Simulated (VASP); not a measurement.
## SiO2: a changed input and its effect

System: SiO2 (P4₂/mnm, 6 atoms in the cell).
Method of the first run: DFT, r2SCAN, plane waves, PAW (VASP 6.6.1).

The structure was built on a prototype by a generator. The geometry comes from this level: r2SCAN. 

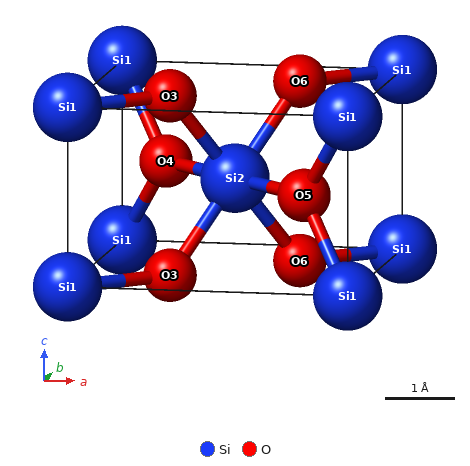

**Figure 1.** The structure as given in the input (ball-and-stick view of the cell of the calculation, seen slightly off an axis; atoms are numbered from 1 in the order of the input). An atom can appear more than once, as a periodic image. Near neighbours in the periodic cell (some may lie outside the picture): Si has 6 O at 1.76 to 1.81 Å; O has 3 Si at 1.76 to 1.81 Å.

## INCAR, the first run
```
ENCUT = 520.000000
SIGMA = 0.010000
EDIFF = 1.00e-07
ALGO = Normal
METAGGA = R2SCAN
PREC = Accurate
IBRION = -1
ISIF = 2
ISMEAR = 0
NBANDS = 25
NELM = 120
NSW = 0
LASPH = .TRUE.
LCHARG = .FALSE.
LWAVE = .FALSE.
LREAL = .FALSE.
```

## KPOINTS, the first run
```
KPOINTS created by Atomic Simulation Environment
0
Gamma
6 6 10
0 0 0
```

## KPOINTS_OPT, the first run
```
special points
6
Reciprocal
0.0000000000 0.0000000000 0.0000000000 1
0.0000000000 0.5000000000 0.0000000000 1
0.5000000000 0.5000000000 0.0000000000 1
0.0000000000 0.0000000000 0.5000000000 1
0.0000000000 0.5000000000 0.5000000000 1
0.5000000000 0.5000000000 0.5000000000 1
```

## POSCAR, the first run
```
Si O
 1.0000000000000000
     4.1851888035665503    0.0000000000000000   -0.0000000000000000
    -0.0000000000000000    4.1851888035665503   -0.0000000000000000
    -0.0000000000000000   -0.0000000000000000    2.6688398892931899
 Si  O
   2   4
Cartesian
  0.0000000000000000  0.0000000000000000  0.0000000000000000
  2.0925944017832747  2.0925944017832747  1.3344199446465950
  1.2810905169717908  1.2810905169717908 -0.0000000000000000
  0.8115038848114841  3.3736849187550662  1.3344199446465950
  3.3736849187550662  0.8115038848114841  1.3344199446465950
  2.9040982865947589  2.9040982865947589 -0.0000000000000000
```

Command:
```bash
mpirun -np 1 vasp_std
```

Hardware: 1 CPU thread, shared host.

## OSZICAR and lines of OUTCAR (the first run)
```
N       E                     dE             d eps       ncg     rms          rms(c)
DAV:   1     0.122013436651E+03    0.12201E+03   -0.18193E+04  3016   0.127E+03
DAV:   2    -0.655409765866E+02   -0.18755E+03   -0.17966E+03  3858   0.288E+02
DAV:   3    -0.728235881936E+02   -0.72826E+01   -0.72495E+01  3964   0.537E+01
DAV:   4    -0.728681159822E+02   -0.44528E-01   -0.44511E-01  3530   0.489E+00
DAV:   5    -0.728684408422E+02   -0.32486E-03   -0.32480E-03  4056   0.403E-01    0.179E+01
DAV:   6    -0.585315152437E+02    0.14337E+02   -0.83094E+00  3839   0.182E+01    0.989E+00
DAV:   7    -0.587237361987E+02   -0.19222E+00   -0.16331E+00  3919   0.842E+00    0.364E+00
DAV:   8    -0.587791795617E+02   -0.55443E-01   -0.82039E-02  3483   0.234E+00    0.104E+00
DAV:   9    -0.587857966292E+02   -0.66171E-02   -0.28232E-02  3856   0.118E+00    0.369E-01
DAV:  10    -0.587856090076E+02    0.18762E-03   -0.12284E-03  3780   0.263E-01    0.164E-01
DAV:  11    -0.587856479831E+02   -0.38975E-04   -0.98460E-05  3683   0.825E-02    0.995E-03
DAV:  12    -0.587856480716E+02   -0.88583E-07   -0.22567E-06  3876   0.120E-02    0.609E-03
DAV:  13    -0.587856479388E+02    0.13285E-06   -0.65459E-07  3820   0.579E-03    0.225E-03
DAV:  14    -0.587856479334E+02    0.53515E-08   -0.27188E-08  2311   0.124E-03
   1 F= -.58785648E+02 E0= -.58785648E+02  d E =-.773174E-90
       N       E                     dE             ncg
DAV:   1     0.413416348156E+04   -0.48056E+04      308
DAV:   2     0.307510870179E+04   -0.10591E+04      372
DAV:   3     0.303300259236E+04   -0.42106E+02      391
DAV:   4     0.303271584215E+04   -0.28675E+00      366
DAV:   5     0.303271355436E+04   -0.22878E-02      400
DAV:   6     0.303271352075E+04   -0.33608E-04      390
DAV:   7     0.303271352009E+04   -0.66372E-06      376
DAV:   8     0.303271352007E+04   -0.13562E-07      287
[... from OUTCAR:]
   NELECT =      32.0000    total number of electrons
 E-fermi :   7.9284
  free  energy   TOTEN  =       -58.7856479334 eV
  energy  without entropy=      -58.7856479334  energy(sigma->0) =      -58.78564793
```

For the second run the input was changed thus:
```diff
-SIGMA = 0.010000
+SIGMA = 0.020000
-ALGO = Normal
-METAGGA = R2SCAN
+GGA = PE
-ISMEAR = 0
+ISMEAR = -1
```

What does this change do to the results?

The total energies belong to different methods, so their difference says nothing on which is more stable or more accurate. The gap on the mesh goes from 6.51 to 5.54 eV. The pressure goes from 0.40 to 9.76 GPa. The largest force goes from 0.021 to 0.100 eV/Å. The functional changes from R2SCAN to PBE. The number of SCF iterations is the same.

## OSZICAR and lines of OUTCAR (the second run)
```
N       E                     dE             d eps       ncg     rms          rms(c)
DAV:   1     0.138124114128E+03    0.13812E+03   -0.17744E+04  3016   0.124E+03
DAV:   2    -0.437786481454E+02   -0.18190E+03   -0.17428E+03  3834   0.279E+02
DAV:   3    -0.508607647296E+02   -0.70821E+01   -0.70490E+01  3978   0.524E+01
DAV:   4    -0.509062461274E+02   -0.45481E-01   -0.45467E-01  3514   0.489E+00
DAV:   5    -0.509065954694E+02   -0.34934E-03   -0.34928E-03  4050   0.411E-01    0.175E+01
DAV:   6    -0.462076422295E+02    0.46990E+01   -0.13204E+01  3824   0.244E+01    0.806E+00
DAV:   7    -0.462489232652E+02   -0.41281E-01   -0.77556E-01  3793   0.512E+00    0.293E+00
DAV:   8    -0.462630628688E+02   -0.14140E-01   -0.25876E-02  3724   0.139E+00    0.109E+00
DAV:   9    -0.462696841520E+02   -0.66213E-02   -0.96352E-03  3839   0.831E-01    0.264E-01
DAV:  10    -0.462698877116E+02   -0.20356E-03   -0.44036E-04  3733   0.151E-01    0.427E-02
DAV:  11    -0.462698713513E+02    0.16360E-04   -0.74632E-05  3949   0.626E-02    0.781E-03
DAV:  12    -0.462698722905E+02   -0.93918E-06   -0.49741E-06  3629   0.160E-02    0.328E-03
DAV:  13    -0.462698724117E+02   -0.12114E-06   -0.55667E-07  3924   0.533E-03    0.376E-03
DAV:  14    -0.462698723977E+02    0.13907E-07   -0.13278E-08  2387   0.810E-04
   1 F= -.46269872E+02 E0= -.46269872E+02  d E =-.191647E-11
       N       E                     dE             ncg
DAV:   1     0.424581228988E+04   -0.46940E+04      300
DAV:   2     0.320938757237E+04   -0.10364E+04      380
DAV:   3     0.316751265697E+04   -0.41875E+02      399
DAV:   4     0.316721090199E+04   -0.30175E+00      375
DAV:   5     0.316720823737E+04   -0.26646E-02      398
DAV:   6     0.316720819395E+04   -0.43419E-04      376
DAV:   7     0.316720819298E+04   -0.97215E-06      389
DAV:   8     0.316720819295E+04   -0.23023E-07      303
[... from OUTCAR:]
   NELECT =      32.0000    total number of electrons
 E-fermi :   8.6070
  free  energy   TOTEN  =       -46.2698723977 eV
  energy  without entropy=      -46.2698723977  energy(sigma->0) =      -46.26987240
```

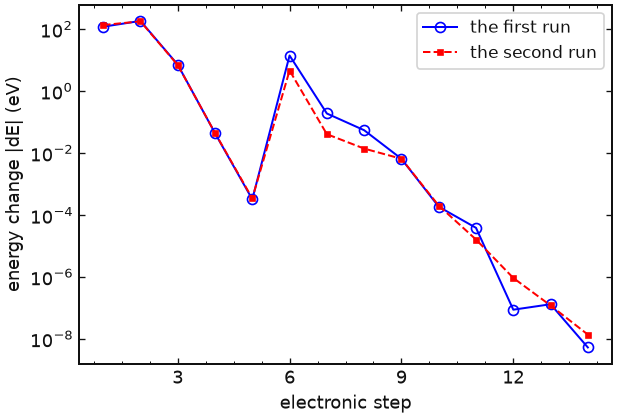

**Figure 2.** Convergence of the two runs: energy change |dE| against the electronic step. The first run takes 14 steps in all, and the second run takes 14.

## The two runs side by side

| quantity | the first run | the second run |
| --- | --- | --- |
| outcome | converged | converged |
| free energy per atom (eV) | −9.7976 | −7.7116 |
| gap on the mesh (eV) | 6.51 | 5.54 |
| pressure (GPa) | 0.40 | 9.76 |
| largest force (eV/Å) | 0.021 | 0.100 |
| SCF iterations | 14 | 14 |
| irreducible k-points | 60 | 60 |

For the second run: The cell is under a pressure of 9.8 GPa at this level, so it is not at its equilibrium volume.

Wall-clock times with 6 atoms in the input: PBE single point, 39 s; r2SCAN single point, 1.8 min. They ran on one MPI rank of Intel Xeon Platinum 8488C. This isn't a like-for-like benchmark. The machines were shared, so the times are rough.
